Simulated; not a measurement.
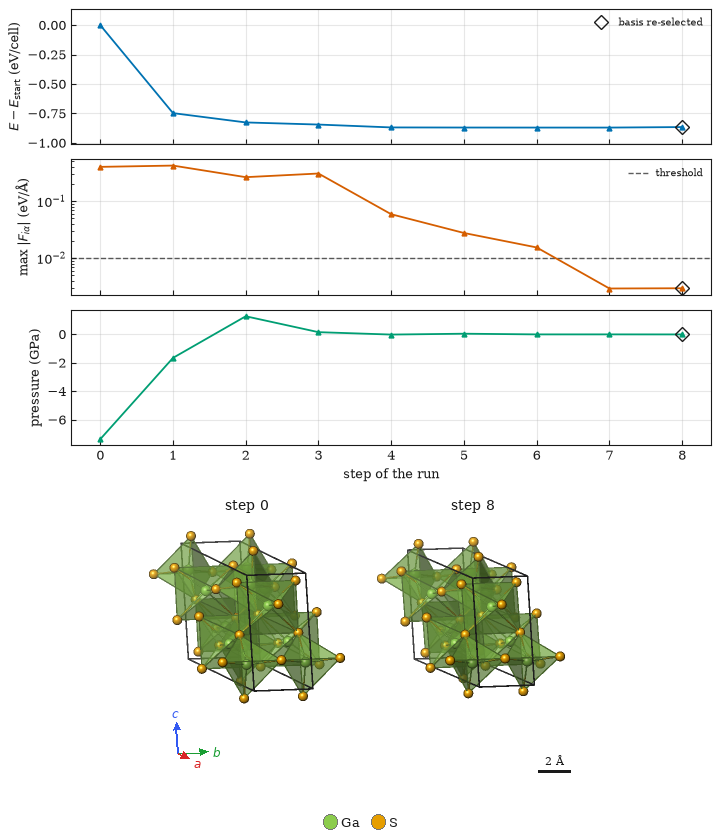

First and last geometry of a relaxation of solid Ga$_{2}$S$_{3}$ (built on the Ga2O3-12 type type), with the history of the run. Style: polyhedral. Shown: the conventional cell (2 times the calculation's cell), slightly off an axis. Lengths and directions refer to the drawn axes.

All numbers below come from DFT, PBEsol, plane waves, PAW. Set-up: plane-wave cutoff 420 eV; k-point mesh 6 × 6 × 4; occupations fermi dirac; smearing width 0.03 eV; no spin polarisation; cell and atoms relaxed; force threshold 0.01 eV/Å; at most 120 steps.

What do the curves and the structures tell?

It converged. The largest moves relative to the cell, 0.27 Å, are those of S atoms. Largest moves by element: S 0.27 Å, Ga 0.08 Å. The drawn cell changes as follows: a 15.657 → 15.475 Å (−1.2 %), b 3.885 → 3.633 Å (−6.5 %), c 7.417 → 6.981 Å (−5.9 %), β 103.8° → 102.7°; the volume changes by −12.6 %. Some distances before and after: Ga–S 2.650 → 2.495 Å, Ga–S 2.351 → 2.248 Å, Ga–S 2.484 → 2.395 Å, Ga–S 2.344 → 2.277 Å. Among the angles between lasting bonds that change: S–Ga–S 119.4° → 108.5°, Ga–S–Ga 121.9° → 115.0°, S–Ga–S 107.0° → 113.5°. The space group stays C2/m (No. 12). The energy falls by 0.865 eV per cell of the calculation in 7 accepted moves (8 points after the start). Largest force component: 0.4 eV/Å at the start, 0.0029 eV/Å at the end. The pressure goes from −7.36 to −0.01 GPa. At 1 point the geometry stayed and the basis and grid were re-selected for the new cell (energy shift of 4.3 meV per cell of the calculation at most each time).

Cost: the PBEsol relaxation behind this (10 atoms in its input) took 2.4 min of wall time on 4 threads of Arm Neoverse N1, with a peak memory of 0.9 GiB. The command was `dft run input.yaml --threads 4 --pin off --max-ram 4608MiB --backend cpu --events-out ev --progress --plain --runs-dir out`. The host was shared, so the time is rough. The program was a development build.
